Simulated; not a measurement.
**Single-point calculation of CdHgTe2 (part 1 of 2)**

The run: single-point calculation of CdHgTe2 (4 atoms in the cell). Method and program: DFT, PBEsol, plane waves, PAW, no spin polarisation.

The structure was built on a prototype by a generator; it need not be a known phase. Some settings of this run were made unusual or wrong on purpose. The geometry comes from this level: r2SCAN.

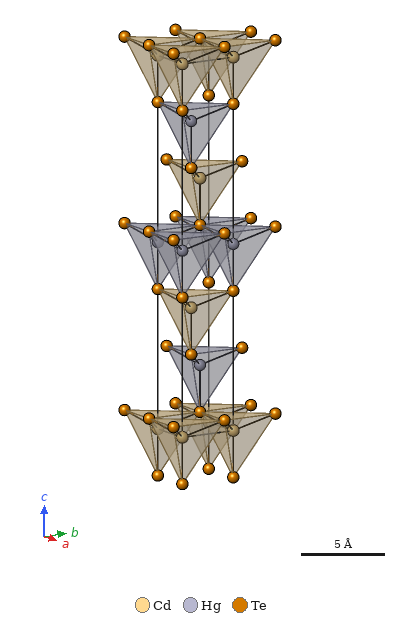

Figure 1. The structure (polyhedral view of the cell 3 times as large as that of the calculation, set on its symmetry axes, seen slightly off an axis; polyhedra are completed across the faces of the cell).

## Input file
```yaml
crystal:
  lattice:
    - [2.3233203813, 1.3413696475, 7.5697176049]
    - [-2.3233203813, 1.3413696475, 7.5697176049]
    - [0.0, -2.6827392951, 7.5697176049]
  atoms:
    - { symbol: Cd, position: [1.0003317132, 0.0003317132, 0.0003317132] }
    - { symbol: Hg, position: [0.4999851469, 0.4999851469, 0.4999851469] }
    - { symbol: Te, position: [0.3745431268, 0.3745431268, 0.3745431268] }
    - { symbol: Te, position: [0.875140013, 0.875140013, 0.875140013] }
kpoints:
  mp_grid: { grid: [1, 1, 1] }
hamiltonian:
  xc: pbesol
scf:
  occupations: { method: fermi_dirac, width: 0.02 }
output:
  optics:
    e_range: [0, 20]
    de: 0.05
    sigma: 0.25
    scissors: 0
    scheme: gaussian
    drude_damping: 0.1
    bands: { spectra_wanted_up_to: 20 }
  write_density: true
  write_potential: true
  elf: true
  volumetric_format: npy
```

Command:
```bash
dft run input.yaml --threads 4 --pin off --max-ram 3686MiB --backend cpu --events-out ev --progress --plain --runs-dir out
```

## Log
```
basis.fft_grid_basis auto: the FFT boxes are laid along the combinations [[1, -1, 0], [0, 1, 0], [0, -1, 1]] of the cell's own vectors, 4.647, 8.031 and 4.647 Å long. The dense box has 32×54×32 points. Along the cell's own vectors, as sized, it would have 54×54×54, 2.85 times as many. Of the 6 symmetry operations that the crystal satisfies within crystal.symmetry.tolerance (time reversal apart; of a slab, those that keep its plane) the dense box along the cell's own vectors carries 6, and the one as laid loses 4 of those. basis.fft_grid_basis: typed keeps the cell's own vectors: state it where this run's energies or levels are differenced outside the engine with another run's, or held beside a run that keeps those vectors. Those combinations have planes normal to reciprocal vector 3, as the cell's own vectors have. Each planar average written beside output.write_density, output.write_potential has a row for each plane of the box: 32. The volumetric files lie along those combinations, not along the cell's own vectors: a cube or XSF file states them, and fields.json those of NumPy files.
Engine: dft, aarch64-unknown-linux-gnu
Pseudopotentials: kind: paw
Pseudopotential: Cd, paw, valence charge 20, recommended cutoff 420 eV (normal), Cd.paw
Pseudopotential: Hg, paw, valence charge 20, recommended cutoff 420 eV (normal), Hg.paw
Pseudopotential: Te, paw, valence charge 16, recommended cutoff 420 eV (normal), Te.paw
Functional definition: PBEsol
  exchange = pbesol_x
  correlation = pbesol_c
Crystal: 4 atoms, lattice volume = 141.543 Å³
Basis set: ecut = 420 eV, 2791 PW (Γ), FFT grids on a1−a2, a2, −a2+a3
Bands: 44, of which v1, the nominal top of the filled ones, is band 36 counted from 1 (35 counted from 0)
Symmetry: 6 space group operations
Space group: R3m (ITA 160), of the structure as read, at distance tolerance 5.2e-5 Å
k-points: 1
Non-local potential: Cd, projectors of the file, l = 0: 3, l = 1: 2, l = 2: 2, l = 3: 1
Non-local potential: Hg, projectors of the file, l = 0: 3, l = 1: 2, l = 2: 2, l = 3: 1
Non-local potential: Te, projectors of the file, l = 0: 2, l = 1: 2, l = 2: 2, l = 3: 2
PAW form: soft (Blöchl's): semilocal exchange-correlation on the pseudo side does not see the compensation charge
PAW frozen core: Cd, regenerated for the run's functional, and the local potential with it (the file was generated under x = pbe(κ = 0.804, μ = 0.2195149727645171), c = pbe(β = 0.06672455060314922))
PAW frozen core: Hg, regenerated for the run's functional, and the local potential with it (the file was generated under x = pbe(κ = 0.804, μ = 0.2195149727645171), c = pbe(β = 0.06672455060314922))
PAW frozen core: Te, regenerated for the run's functional, and the local potential with it (the file was generated under x = pbe(κ = 0.804, μ = 0.2195149727645171), c = pbe(β = 0.06672455060314922))
PAW one-centre angular grid: Cd, 590 points (default); XC on 64 Gauss nodes
PAW one-centre angular grid: Hg, 590 points (default); XC on 64 Gauss nodes
PAW one-centre angular grid: Te, 590 points (default); XC on 64 Gauss nodes
Initial density: superposition of atomic densities (neutral atoms: chi_scale 0, normalization atom), corrected by the library's trained network
Initial wavefunctions: pseudopotential atomic-orbital guess
Functional: x = pbesol(κ = 0.804, μ = 0.12345679012345678), c = pbesol(β = 0.046)
SCF iter   1: F=—  HF=-35643.776888 eV  |F-HF|=—  |Δ(HF+E_count)|=         —  Δρ=1.96e-2  dr2=8.75e-1  ethr=1.77e-3  ⟨swp⟩=7.0  Hψ=176  notcnv=0
preconditioner: auto → LDOS  [insulator: Δε(μ)=1.232 eV  Ē_g=9.865 eV  σ=0.020 eV  W_gap=0.65  n_scr=28 (ndim 8)  ℏωp=18.7 eV  f_vac=0.199  D(μ)=66.61/eV (n_scr^D=1900)  ε∞_Penn≈4.6  β→1.0]
SCF iter   2: F=—  HF=-35643.668418 eV  |F-HF|=—  |Δ(HF+E_count)|=   1.08e-1  Δρ=1.63e-2  dr2=4.45e-1  ethr=1.22e-3  ⟨swp⟩=3.0  Hψ=90  notcnv=0  defer=1
SCF iter   3: F=—  HF=-35643.718144 eV  |F-HF|=—  |Δ(HF+E_count)|=   4.97e-2  Δρ=2.74e-2  dr2=1.51e0  ethr=6.18e-4  ⟨swp⟩=3.0  Hψ=74  notcnv=0  defer=1  recentre
SCF iter   4: F=—  HF=-35643.639045 eV  |F-HF|=—  |Δ(HF+E_count)|=   7.91e-2  Δρ=1.13e-2  dr2=2.59e-1  ethr=6.18e-4  ⟨swp⟩=2.0  Hψ=52  notcnv=0  defer=1
SCF iter   5: F=—  HF=-35643.616220 eV  |F-HF|=—  |Δ(HF+E_count)|=   2.28e-2  Δρ=5.37e-3  dr2=6.78e-2  ethr=3.59e-4  ⟨swp⟩=2.0  Hψ=58  notcnv=0  defer=1
SCF iter   6: F=—  HF=-35643.614429 eV  |F-HF|=—  |Δ(HF+E_count)|=   1.79e-3  Δρ=5.47e-3  dr2=7.98e-2  ethr=9.41e-5  ⟨swp⟩=2.0  Hψ=49  notcnv=0  defer=1
SCF iter   7: F=—  HF=-35643.606165 eV  |F-HF|=—  |Δ(HF+E_count)|=   8.26e-3  Δρ=2.66e-3  dr2=1.71e-2  ethr=9.41e-5  ⟨swp⟩=2.0  Hψ=49  notcnv=0  defer=1
SCF iter   8: F=—  HF=-35643.606634 eV  |F-HF|=—  |Δ(HF+E_count)|=   4.68e-4  Δρ=1.99e-3  dr2=1.08e-2  ethr=2.37e-5  ⟨swp⟩=2.0  Hψ=78  notcnv=0  defer=1
SCF iter   9: F=—  HF=-35643.604689 eV  |F-HF|=—  |Δ(HF+E_count)|=   1.94e-3  Δρ=1.26e-3  dr2=5.21e-3  ethr=1.50e-5  ⟨swp⟩=2.0  Hψ=78  notcnv=0  defer=1
SCF iter  10: F=—  HF=-35643.604762 eV  |F-HF|=—  |Δ(HF+E_count)|=   7.35e-5  Δρ=1.25e-3  dr2=5.28e-3  ethr=7.24e-6  ⟨swp⟩=1.0  Hψ=43  notcnv=0  defer=1
SCF iter  11: F=—  HF=-35643.604615 eV  |F-HF|=—  |Δ(HF+E_count)|=   1.47e-4  Δρ=7.84e-4  dr2=2.54e-3  ethr=7.24e-6  ⟨swp⟩=1.0  Hψ=43  notcnv=0  defer=1
SCF iter  12: F=—  HF=-35643.604474 eV  |F-HF|=—  |Δ(HF+E_count)|=   1.42e-4  Δρ=7.60e-4  dr2=1.93e-3  ethr=3.52e-6  ⟨swp⟩=1.0  Hψ=43  notcnv=0  defer=1
SCF iter  13: F=—  HF=-35643.604335 eV  |F-HF|=—  |Δ(HF+E_count)|=   1.38e-4  Δρ=3.98e-4  dr2=5.66e-4  ethr=2.68e-6  ⟨swp⟩=1.0  Hψ=43  notcnv=0  defer=1
SCF iter  14: F=—  HF=-35643.604328 eV  |F-HF|=—  |Δ(HF+E_count)|=   7.36e-6  Δρ=3.14e-4  dr2=3.72e-4  ethr=7.87e-7  ⟨swp⟩=2.0  Hψ=44  notcnv=0  defer=1
SCF iter  15: F=—  HF=-35643.604505 eV  |F-HF|=—  |Δ(HF+E_count)|=   1.77e-4  Δρ=4.16e-4  dr2=6.47e-4  ethr=5.17e-7  ⟨swp⟩=1.0  Hψ=43  notcnv=0  defer=1
SCF iter  16: F=—  HF=-35643.604475 eV  |F-HF|=—  |Δ(HF+E_count)|=   3.03e-5  Δρ=3.33e-4  dr2=4.85e-4  ethr=5.17e-7  ⟨swp⟩=1.0  Hψ=43  notcnv=0  defer=1
SCF iter  17: F=—  HF=-35643.604446 eV  |F-HF|=—  |Δ(HF+E_count)|=   2.91e-5  Δρ=2.30e-4  dr2=2.82e-4  ethr=5.17e-7  ⟨swp⟩=1.0  Hψ=43  notcnv=0  defer=1
SCF iter  18: F=—  HF=-35643.604444 eV  |F-HF|=—  |Δ(HF+E_count)|=   1.55e-6  Δρ=1.96e-4  dr2=1.61e-4  ethr=3.92e-7  ⟨swp⟩=1.0  Hψ=43  notcnv=0  defer=1
SCF iter  19: F=—  HF=-35643.604441 eV  |F-HF|=—  |Δ(HF+E_count)|=   2.64e-6  Δρ=1.01e-4  dr2=3.20e-5  ethr=2.24e-7  ⟨swp⟩=1.0  Hψ=43  notcnv=0  defer=1
SCF iter  20: F=—  HF=-35643.604501 eV  |F-HF|=—  |Δ(HF+E_count)|=   5.95e-5  Δρ=7.74e-5  dr2=1.98e-5  ethr=4.45e-8  ⟨swp⟩=2.0  Hψ=44  notcnv=0  defer=1
SCF iter  21: F=—  HF=-35643.604492 eV  |F-HF|=—  |Δ(HF+E_count)|=   8.55e-6  Δρ=6.67e-5  dr2=1.22e-5  ethr=2.75e-8  ⟨swp⟩=1.0  Hψ=43  notcnv=0  defer=1
SCF iter  22: F=—  HF=-35643.604424 eV  |F-HF|=—  |Δ(HF+E_count)|=   6.82e-5  Δρ=5.50e-5  dr2=8.93e-6  ethr=1.69e-8  ⟨swp⟩=2.0  Hψ=44  notcnv=0  defer=1
SCF iter  23: F=—  HF=-35643.604394 eV  |F-HF|=—  |Δ(HF+E_count)|=   2.99e-5  Δρ=3.96e-5  dr2=3.97e-6  ethr=1.24e-8  ⟨swp⟩=2.0  Hψ=49  notcnv=0  defer=1
SCF iter  24: F=—  HF=-35643.604513 eV  |F-HF|=—  |Δ(HF+E_count)|=   1.19e-4  Δρ=2.61e-5  dr2=1.68e-6  ethr=5.51e-9  ⟨swp⟩=2.0  Hψ=48  notcnv=0  defer=1
SCF iter  25: F=—  HF=-35643.604513 eV  |F-HF|=—  |Δ(HF+E_count)|=   5.36e-8  Δρ=1.13e-5  dr2=3.95e-7  ethr=2.33e-9  ⟨swp⟩=1.0  Hψ=43  notcnv=0  defer=1
SCF iter  26: F=—  HF=-35643.604513 eV  |F-HF|=—  |Δ(HF+E_count)|=   4.25e-9  Δρ=4.19e-6  dr2=7.42e-8  ethr=5.49e-10  ⟨swp⟩=1.0  Hψ=43  notcnv=0  defer=1
SCF iter  27: F=—  HF=-35643.604513 eV  |F-HF|=—  |Δ(HF+E_count)|=   4.42e-9  Δρ=3.12e-6  dr2=3.45e-8  ethr=1.03e-10  ⟨swp⟩=1.0  Hψ=43  notcnv=0  defer=1
SCF iter  28: F=—  HF=-35643.604513 eV  |F-HF|=—  |Δ(HF+E_count)|=  5.31e-10  Δρ=4.23e-6  dr2=4.72e-8  ethr=4.79e-11  ⟨swp⟩=1.0  Hψ=43  notcnv=0  defer=1
SCF iter  29: F=—  HF=-35643.604513 eV  |F-HF|=—  |Δ(HF+E_count)|=   4.15e-9  Δρ=2.33e-6  dr2=1.79e-8  ethr=4.79e-11  ⟨swp⟩=2.0  Hψ=44  notcnv=0  defer=1
SCF iter  30: F=—  HF=-35643.604513 eV  |F-HF|=—  |Δ(HF+E_count)|=   1.42e-9  Δρ=5.45e-7  dr2=9.35e-10  ethr=2.49e-11  ⟨swp⟩=1.0  Hψ=43  notcnv=0  defer=1
SCF iter  31: F=—  HF=-35643.604513 eV  |F-HF|=—  |Δ(HF+E_count)|=  6.55e-11  Δρ=2.46e-7  dr2=9.70e-11  ethr=1.30e-12  ⟨swp⟩=2.0  Hψ=59  notcnv=0  defer=1
SCF iter  32: F=—  HF=-35643.604513 eV  |F-HF|=—  |Δ(HF+E_count)|=  8.00e-11  Δρ=1.14e-7  dr2=2.98e-11  ethr=1.00e-12  ⟨swp⟩=1.0  Hψ=43  notcnv=0  defer=1
SCF iter  33: F=-35643.604513 eV  HF=-35643.604513 eV  |F-HF|=1.46e-11  |Δ(HF+E_count)|=  7.28e-12  Δρ=5.47e-8  dr2=8.78e-12  ethr=1.00e-12  ⟨swp⟩=10.0  Hψ=135  notcnv=0
SCF 1 converged in 33 iterations: F = -35643.604513 eV  dr2 = 8.78e-12
  greatest PAW one-centre occupation: 1.000 electrons in one spin orbital (limit 2), on the Cd atom at site 0 (counted from 0), in its partial waves of l = 0
```

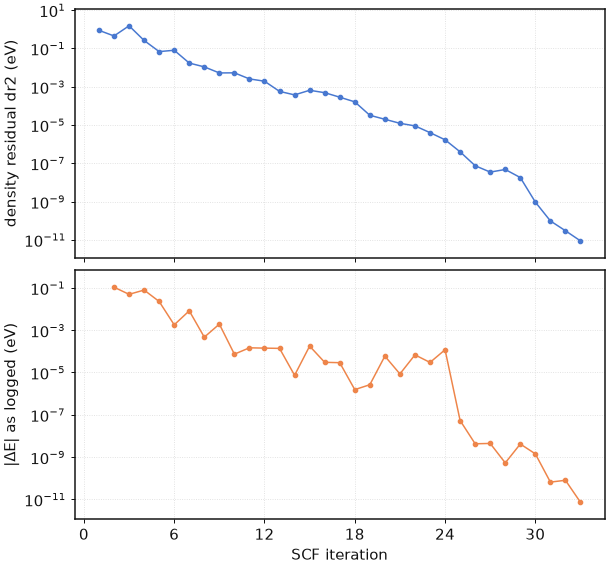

Figure 2. Convergence of the self-consistent field: density residual dr2 and size of the energy change against the SCF iteration. The residual comes down, with one marked jump up, by a factor of about 3, at step 3.

```
NSCF: frozen V_eff on 1 k-points
Optics k sum: 0 of 1 k-points
Optics k sum: 1 of 1 k-points
Optics k sum: 0 of 1 k-points
Optics k sum: 1 of 1 k-points
Optics k sum: 0 of 1 k-points
Optics k sum: 1 of 1 k-points
Optics k sum: 0 of 1 k-points
Optics k sum: 1 of 1 k-points
Optics k sum: 0 of 1 k-points
Optics k sum: 1 of 1 k-points
```

Timing: the run behind this (4 atoms in its input) took 32 s (wall time) on 4 threads of Arm Neoverse N1, with a peak memory of 0.84 GiB. The host was shared, so the time is rough. The program was a development build.
